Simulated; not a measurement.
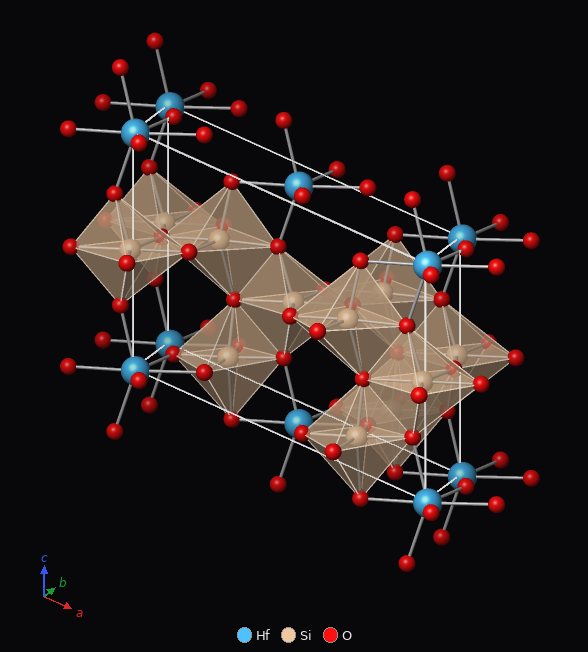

Shown here is a polyhedral view of the crystal, taken slightly off an axis. Atoms at the boundary of the conventional unit cell (the box) are drawn once for each face, edge or corner they touch. Some neighbours outside the box are added.

HfSi₃O₈, space group Cm (No. 8), a = 9.672 Å, b = 3.625 Å, c = 7.235 Å, α = 90.00°, β = 110.77°, γ = 90.00°. Origin of the cell: a structure type filled with these elements by a generator (whether the compound takes this form wasn't checked). Earlier steps of the study, as a rule a relaxation of our own, may have changed the cell and positions, so they can lie some per cent off the listed ones. The program was used for an electronic-structure calculation on it.

This one geometry was computed with an electronic-structure code (DFT, plane waves, PAW) at five levels of theory: r2SCAN, PBE0, PBE with spin-orbit coupling, PBE and HSE06. It was relaxed beforehand with r2SCAN.

### Which level gives the highest pressure at this volume, and what does that say about its equilibrium volume?

Highest: PBE with spin-orbit coupling (7.2 GPa) and PBE (7.3 GPa), which points to the largest equilibrium volume. Lowest, with the smallest volume: PBE0 (-0.9 GPa) and HSE06 (-0.9 GPa). Levels within 0.5 GPa of each other can't be told apart.

### How does the band gap change with the level of theory?

PBE with spin-orbit coupling: a gap of 4.58 eV, indirect; PBE: a gap of 4.66 eV, indirect; r2SCAN: a gap of 5.18 eV, indirect; HSE06: a gap of 6.40 eV, indirect; PBE0: a gap of 7.17 eV, indirect.

### Collect the results in a table.

| level | cutoff (eV) | k-mesh of the run's cell | gap (eV) | pressure (GPa) |
| --- | --- | --- | --- | --- |
| r2SCAN | 500 | 8×8×4 | 5.18 | 0.0 |
| PBE0 | 420 | 4×4×2 | 7.17 | -0.9 |
| PBE with spin-orbit coupling | 420 | 8×8×4 | 4.58 | 7.2 |
| PBE | 420 | 8×8×4 | 4.66 | 7.3 |
| HSE06 | 420 | 4×4×2 | 6.40 | -0.9 |

Gaps are taken on the k-mesh, the band path or extra points of each run.

Timing: 5 timed runs behind this (inputs of 12 atoms) took 12 to 56 s of wall time each (median 31 s), on one NVIDIA H100 GPU, with 2 threads of AMD EPYC 7R13 (Zen 3). For example: PBE band structure, 12 s; r2SCAN single point, 15 s; PBE0 single point, 52 s; HSE06 single point, 56 s. This isn't a like-for-like benchmark. The hosts were shared, so the times are rough. The program was a development build.
